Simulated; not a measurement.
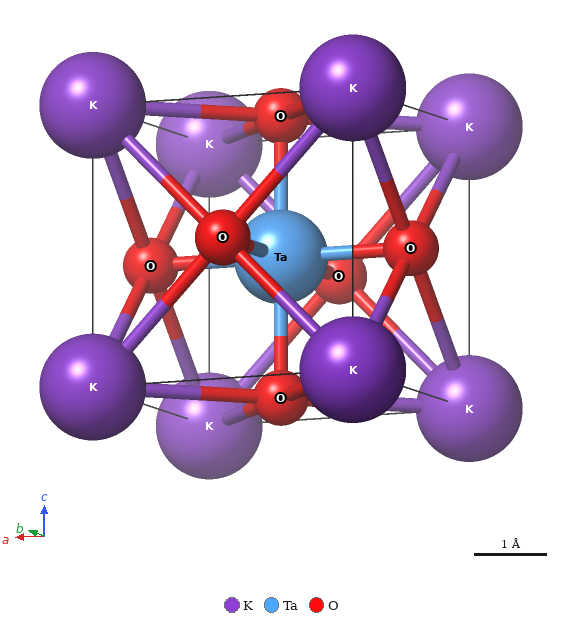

*The structure as given in the input (ball-and-stick view of the cell of the calculation, seen at an oblique angle). An atom can appear more than once, as a periodic image.*

Band-structure calculation of KTaO3 (part 1 of 2)

System: KTaO3 (Pm-3m, 5 atoms in the cell).
Method: DFT, r2SCAN with spin-orbit coupling, plane waves, PAW.

The structure was built on a prototype by a generator; it need not be a known phase. The geometry comes from this level: r2SCAN (a point of a series of strains).

The input:
```yaml
crystal:
  lattice:
    - [3.990131103, 0.0, 0.0]
    - [0.0, 3.990131103, 0.0]
    - [0.0, 0.0, 3.990131103]
  atoms:
    - { symbol: K, position: [0.0, 0.0, 0.0] }
    - { symbol: Ta, position: [0.5, 0.5, 0.5] }
    - { symbol: O, position: [0.5, 0.5, 0.0] }
    - { symbol: O, position: [0.5, 0.0, 0.5] }
    - { symbol: O, position: [0.0, 0.5, 0.5] }
kpoints:
  mp_grid: { grid: [6, 6, 6] }
  band_path:
    path: [[0.0, 0.0, 0.0], [0.0, 0.5, 0.0], [0.5, 0.5, 0.0], [0.5, 0.5, 0.5]]
    npoints: 1
hamiltonian:
  xc: r2scan
scf:
  occupations: { method: fixed }
  n_extra_bands: 10
magnetization:
  noncollinear: true
  spin_orbit: true
output:
  forces: true
  stress: true
  eigenvalues: true
  write_density: true
  write_potential: true
  elf: true
  volumetric_format: npy
```

Hardware: 1 × NVIDIA H100 80GB HBM3, 2 threads of AMD EPYC (Zen 3), 1656 GiB of memory available, shared host.

The program's output:
```
scf.n_extra_bands = 10 over 40 filled bands (N_el = 40.0): the run solves 50 bands
Engine: dft, x86_64-unknown-linux-gnu
Pseudopotentials: kind: paw_fr
Pseudopotential: K, paw_fr, valence charge 9, recommended cutoff 500 eV (meta_gga), K.paw#standard-fr
Pseudopotential: Ta, paw_fr, valence charge 13, recommended cutoff 500 eV (meta_gga), Ta.paw#standard-fr
Pseudopotential: O, paw_fr, valence charge 6, recommended cutoff 500 eV (meta_gga), O.paw#standard-fr
Functional definition: r2SCAN
  parameter k0 = 0.174
  parameter k1 = 0.065
  parameter a1 = 4.9479
  exchange = r2scan_x(k0 = k0, k1 = k1, a1 = a1)
  correlation = r2scan_c
non-collinear run that drives no moment, with spin-orbit: no starting moment large enough to seed its density (crystal.atoms[].spin), no starting occupations that ask for one, no magnetisation constraint and no magnetic field, so the semilocal B_xc is pinned to zero
Crystal: 5 atoms, lattice volume = 63.527 Å³
Basis set: ecut = 500 eV, 1575 PW (Γ), exchange–correlation on 120×120×120 points (64 copies of the dense FFT grid, shifted against one another)
Bands: 50, of which v1, the nominal top of the filled ones, is band 40 counted from 1 (39 counted from 0)
Symmetry: 48 space group operations + 48 with time reversal
Magnetic group: BNS 221.93 (UNI 1595), of the structure as read, at distance tolerance 4.0e-5 Å
k-points: 20 of 216
Projection manifold: j_resolved (fully-relativistic pseudo-atomic orbitals)
Non-local potential: K, projectors of the file, l = 0: 3, l = 1: 4, l = 2: 4
Non-local potential: Ta, projectors of the file, l = 0: 3, l = 1: 4, l = 2: 4, l = 3: 2
Non-local potential: O, projectors of the file, l = 0: 2, l = 1: 4, l = 2: 2
PAW form: soft (Blöchl's): semilocal exchange-correlation on the pseudo side does not see the compensation charge
PAW frozen core: K, regenerated for the run's functional (the file was generated under x = pbe(κ = 0.804, μ = 0.2195149727645171), c = pbe(β = 0.06672455060314922))
PAW frozen core: Ta, regenerated for the run's functional (the file was generated under x = pbe(κ = 0.804, μ = 0.2195149727645171), c = pbe(β = 0.06672455060314922))
PAW frozen core: O, regenerated for the run's functional (the file was generated under x = pbe(κ = 0.804, μ = 0.2195149727645171), c = pbe(β = 0.06672455060314922))
PAW one-centre angular grid: K, 302 points (default); XC on 224 Gauss nodes
PAW one-centre angular grid: Ta, 590 points (default); XC on 160 Gauss nodes
PAW one-centre angular grid: O, 302 points (default); XC on 160 Gauss nodes
Initial density: superposition of atomic densities (chi_scale 0.1, normalization cell, long waves kept (reshape's long-wave potential 0.00 eV rms))
Initial wavefunctions: pseudopotential atomic-orbital guess
Functional: x = r2scan, c = r2scan; τ floored in thin density (d = 2e-4 eV/Å³)
SCF iter   1: F=—  HF=-13175.048096 eV  |F-HF|=—  |Δ(HF+E_count)|=         —  Δρ=5.98e-2  dr2=2.22e0  dr2_τ=9.30e-2  dr2_m=0.00e0 (ungated)  ethr=3.10e-3  |M|=0.00e0 ∫|m|=0.00e0 μB  |m|>n=0.0e0 m-floor=0.0e0 τ_xc=0.0e0  β_m=0.30  ⟨swp⟩=4.8  Hψ=2115  notcnv=0  defer=104
preconditioner: auto → Resta (q_TF=auto, 2.526 Å⁻¹)  ε∞=4.0  [insulator: Δε(μ)=3.084 eV  Ē_g=14.748 eV  n_scr=18 (ndim 8)  ℏωp=25.5 eV  f_vac=0.000  ε∞_Penn≈4.0]
spin=Noncollinear: Resta preconditioning applied to the charge; magnetization (m_x, m_y, m_z) channels mix plain (no charge-response kernel on spin).
SCF iter   2: F=—  HF=-13174.934330 eV  |F-HF|=—  |Δ(HF+E_count)|=   1.14e-1  Δρ=4.26e-2  dr2=1.00e0  dr2_τ=1.71e-2  dr2_m=0.00e0 (ungated)  ethr=3.10e-3  |M|=0.00e0 ∫|m|=0.00e0 μB  |m|>n=0.0e0 m-floor=0.0e0 τ_xc=0.0e0  β_m=0.58  ⟨swp⟩=3.0  Hψ=894  notcnv=0  defer=98
SCF iter   3: F=—  HF=-13174.877702 eV  |F-HF|=—  |Δ(HF+E_count)|=   5.66e-2  Δρ=1.04e-2  dr2=6.43e-2  dr2_τ=2.38e-3  dr2_m=0.00e0 (ungated)  ethr=2.50e-3  |M|=0.00e0 ∫|m|=0.00e0 μB  |m|>n=0.0e0 m-floor=0.0e0 τ_xc=0.0e0  β_m=0.62  ⟨swp⟩=2.4  Hψ=848  notcnv=0  defer=108
SCF iter   4: F=—  HF=-13174.879571 eV  |F-HF|=—  |Δ(HF+E_count)|=   1.87e-3  Δρ=3.65e-3  dr2=5.47e-3  dr2_τ=2.16e-4  dr2_m=0.00e0 (ungated)  ethr=1.61e-4  |M|=0.00e0 ∫|m|=0.00e0 μB  |m|>n=0.0e0 m-floor=0.0e0 τ_xc=0.0e0  β_m=0.81  ⟨swp⟩=2.1  Hψ=836  notcnv=0  defer=120
SCF iter   5: F=—  HF=-13174.880737 eV  |F-HF|=—  |Δ(HF+E_count)|=   1.17e-3  Δρ=9.31e-4  dr2=4.80e-4  dr2_τ=1.84e-5  dr2_m=0.00e0 (ungated)  ethr=1.37e-5  |M|=0.00e0 ∫|m|=0.00e0 μB  |m|>n=0.0e0 m-floor=0.0e0 τ_xc=0.0e0  β_m=0.90  ⟨swp⟩=3.0  Hψ=908  notcnv=0  defer=120
SCF iter   6: F=—  HF=-13174.880643 eV  |F-HF|=—  |Δ(HF+E_count)|=   9.41e-5  Δρ=1.43e-4  dr2=1.23e-5  dr2_τ=9.78e-7  dr2_m=0.00e0 (ungated)  ethr=1.20e-6  |M|=0.00e0 ∫|m|=0.00e0 μB  |m|>n=0.0e0 m-floor=0.0e0 τ_xc=0.0e0  β_m=0.92  ⟨swp⟩=2.2  Hψ=805  notcnv=0  defer=120
SCF iter   7: F=—  HF=-13174.880707 eV  |F-HF|=—  |Δ(HF+E_count)|=   6.42e-5  Δρ=3.79e-5  dr2=1.01e-6  dr2_τ=1.12e-8  dr2_m=0.00e0 (ungated)  ethr=3.07e-8  |M|=0.00e0 ∫|m|=0.00e0 μB  |m|>n=0.0e0 m-floor=0.0e0 τ_xc=0.0e0  β_m=0.96  ⟨swp⟩=2.5  Hψ=850  notcnv=0  defer=98
SCF iter   8: F=-13174.880707 eV  HF=-13174.880707 eV  |F-HF|=1.47e-9  |Δ(HF+E_count)|=   3.56e-8  Δρ=2.35e-6  dr2=2.50e-9  dr2_τ=7.63e-11  dr2_m=0.00e0 (ungated)  ethr=2.50e-10  |M|=0.00e0 ∫|m|=0.00e0 μB  |m|>n=0.0e0 m-floor=0.0e0 τ_xc=0.0e0  ⟨swp⟩=19.5  Hψ=4262  notcnv=0
SCF 1 converged in 8 iterations: F = -13174.880707 eV  dr2 = 2.50e-9
  greatest PAW one-centre occupation: 0.998 electrons in one spin orbital (limit 2), on the Ta atom at site 1 (counted from 0), in its partial waves of l = 0
```

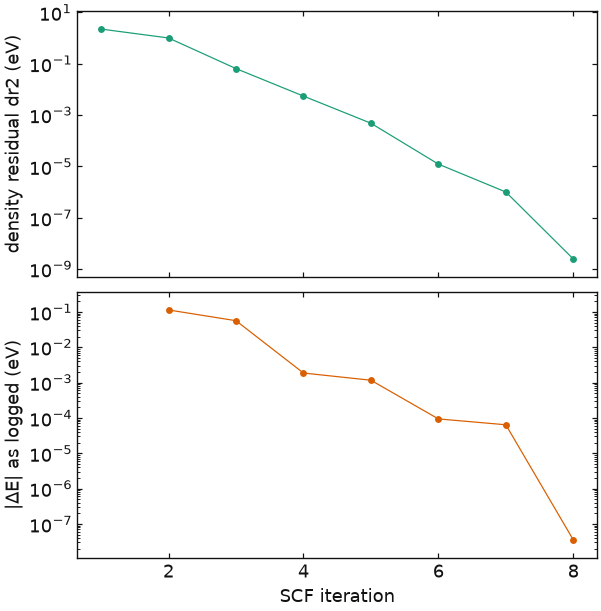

*Convergence of the self-consistent field: density residual dr2 and size of the energy change against the SCF iteration.*

The residual falls at every step.

```
NSCF: frozen V_eff on 4 k-points
SCF converged after 8 iterations
Magnetization: |M| = 0.0000 μB,  M = (+0.0000, +0.0000, +0.0000) μB
Absolute magnetization: 0.0000 μB (∫|m|)
  site 0: m = (+0.0000, +0.0000, +0.0000) μB, |m| = 0.0000 μB  (R = 1.16 Å)
  site 1: m = (+0.0000, +0.0000, +0.0000) μB, |m| = 0.0000 μB  (R = 0.82 Å)
  site 2: m = (+0.0000, +0.0000, +0.0000) μB, |m| = 0.0000 μB  (R = 0.82 Å)
  site 3: m = (+0.0000, +0.0000, +0.0000) μB, |m| = 0.0000 μB  (R = 0.82 Å)
  site 4: m = (+0.0000, +0.0000, +0.0000) μB, |m| = 0.0000 μB  (R = 0.82 Å)
Free energy (F): -13174.880707 eV
Harris-Foulkes:  -13174.880707 eV  (|F-HF|=1.47e-9)
Internal energy: -13174.880707 eV  (E = F + TS)
E sigma→0 (E₀):  -13174.880707 eV
Fermi energy:    8.383825 eV
--- Per-component energies (eV) ---
  E_band       = -291.989905
  E_kinetic    = 1149.344368
  E_local      = -2224.284463  (includes V_loc(G=0)·N_el)
  E_nonlocal   = 165.140404
  E_hartree    = 778.876573
  E_xc         = -559.620891
  E_vxc        = -726.270025  (∫ρ·V_xc dr)
  E_paw        = -9663.222456  (= ΣΔE_a)
  E_vpaw       = -255.944507  (= ΣTr[D̂ρ^β])
  E_aug_tail   = 0.003107  (compensation charges beyond the density's cutoff)
  E_vtau       = 42.267175  (kinetic-family band-sum trace: ∫τ·v_τ [+ j·A + Jᵃ·Aᵃ] dr)
  E_ewald      = -2820.042648
  E_core_change = -1.074702  (= ΣΔE_core)
  E_smearing   = -0.000000  (= −TS)
  E_closure    = 0.000000  (closes the sum)
  Σ components = -13174.880707   (vs F -13174.880707, Δ=0.00e0)
--- Forces (eV/Å), atoms counted from 1 ---
  atom   1  K      0.00000000    -0.00000000    -0.00000000
  atom   2  Ta     0.00000000     0.00000000    -0.00000000
  atom   3  O      0.00000000     0.00000000    -0.00000000
  atom   4  O      0.00000000    -0.00000000     0.00000000
  atom   5  O      0.00000000    -0.00000000    -0.00000000
  max |Σ_I F_I| component: 3.23e-29 eV/Å
--- Stress (GPa, compression-positive) ---
       -0.201753      -0.000000       0.000000
        0.000000      -0.201753       0.000000
        0.000000       0.000000      -0.201753
  P = ⅓ Tr σ = -0.2018 GPa (-2.018 kbar)
--- Band table (eV; the first three rows and the last of 20) ---
  k-point 0: bands = ["-60.8074", "-60.8074", "-32.9943", "-32.9943", "-24.3362", "-24.3362", "-24.3362", "-24.3362", "-19.9761", "-19.9761", "-10.1372", "-10.1372", "-9.4810", "-9.4810", "-9.4810", "-9.4810", "-2.9399", "-2.9399", "-2.6763", "-2.6763", "-2.6763", "-2.6763", "5.3652", "5.3652", "6.1250", "6.1250", "6.1250", "6.1250", "7.2887", "7.2887", "7.2887", "7.2887", "7.3042", "7.3042", "7.6370", "7.6370", "7.8002", "7.8002", "7.8002", "7.8002", "10.8620", "10.8620", "10.8620", "10.8620", "11.2978", "11.2978", "15.5989", "15.5989", "15.5989", "15.5989"]
  k-point 1: bands = ["-60.8073", "-60.8073", "-32.9970", "-32.9970", "-24.3619", "-24.3619", "-24.3349", "-24.3349", "-19.9690", "-19.9690", "-10.0679", "-10.0679", "-9.4758", "-9.4758", "-9.3176", "-9.3176", "-2.9216", "-2.9216", "-2.6668", "-2.6668", "-2.6509", "-2.6509", "5.0118", "5.0118", "5.7988", "5.7988", "6.0813", "6.0813", "6.8956", "6.8956", "6.9458", "6.9458", "7.0746", "7.0746", "7.1757", "7.1757", "7.5695", "7.5695", "7.6952", "7.6952", "11.0001", "11.0001", "11.6426", "11.6426", "11.9586", "11.9586", "15.6124", "15.6124", "16.1441", "16.1441"]
  k-point 2: bands = ["-60.8071", "-60.8071", "-33.0024", "-33.0024", "-24.4123", "-24.4123", "-24.3323", "-24.3323", "-19.9548", "-19.9548", "-10.0316", "-10.0316", "-9.4650", "-9.4650", "-8.8352", "-8.8352", "-2.8871", "-2.8871", "-2.6477", "-2.6477", "-2.5971", "-2.5971", "3.5997", "3.5997", "5.6449", "5.6449", "5.9689", "5.9689", "6.2060", "6.2060", "6.3936", "6.3936", "6.4650", "6.4650", "6.9527", "6.9527", "7.4735", "7.4735", "7.6147", "7.6147", "11.1010", "11.1010", "13.0056", "13.0056", "13.2958", "13.2958", "15.6385", "15.6385", "17.0316", "17.0316"]
```

Run time: the run behind this (5 atoms in its input) took 10 s of wall time on one NVIDIA H100 GPU, with 2 threads of AMD EPYC 7R13 (Zen 3). The machine was shared, and the program was a development build.
